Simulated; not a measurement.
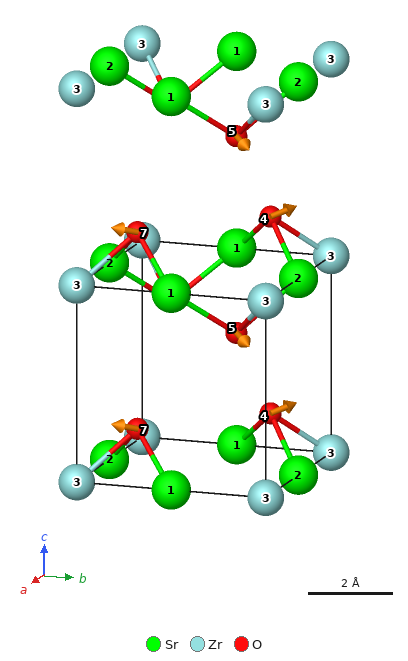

A relaxation of a crystal of Sr2ZrO4 (built on the Cu2WS4-111 type type). The starting structure is drawn; orange arrows show the displacements (the part carried along by the change of the cell is left out), 2 times their true length.

Style: ball-and-stick. Shown: the cell of the calculation, repeated 1 × 1 × 2 with one cell outlined, slightly off an axis.

Method: DFT, PBEsol, plane waves, PAW. Settings: plane-wave cutoff 420 eV; k-point mesh 4 × 4 × 4; occupations fermi dirac; smearing width 0.03 eV; no spin polarisation; cell and atoms relaxed; force threshold 0.01 eV/Å; at most 120 steps.

Question: What did the optimiser do to the structure, and how much energy did it gain?

Answer: After 21 accepted moves (28 points after the start) the energy has fallen by 15.296 eV per cell of the calculation. The largest force component goes from 3 to 0.00018 eV/Å. The pressure goes from 54.47 to 0.00 GPa. The line search rejected the trial steps at points 11, 19, 21 of the run, counted from 0. At 4 points the geometry stayed and the basis and grid were re-selected for the new cell (energy shift of 1.225 eV per cell of the calculation at most each time). The largest moves relative to the cell, 0.37 Å, are those of O atoms. Zr and Sr stay in place. The volume changes by +22.0 %, with a = b 4.799 → 6.323 Å (+31.8 %), c 4.861 → 3.417 Å (−29.7 %). Among the contacts that change: Sr–Sr 4.861 → 3.417 Å, Zr–Zr 4.861 → 3.417 Å, Sr–Sr 3.394 → 4.471 Å, Sr–Zr 2.400 → 3.162 Å. Among the angles between lasting bonds that change: O–Sr–O 104.3° → 78.0°, O–Sr–O 112.1° → 137.0°, Sr–O–Sr 111.9° → 131.3°. The space group stays P-42m (No. 111). The run took 48 s on 4 threads of Arm Neoverse V2 (shared host), peak memory 0.42 GiB.

Limits of the set-up: without a dispersion correction the spacing of layers or molecules that only dispersion holds together is unreliable.
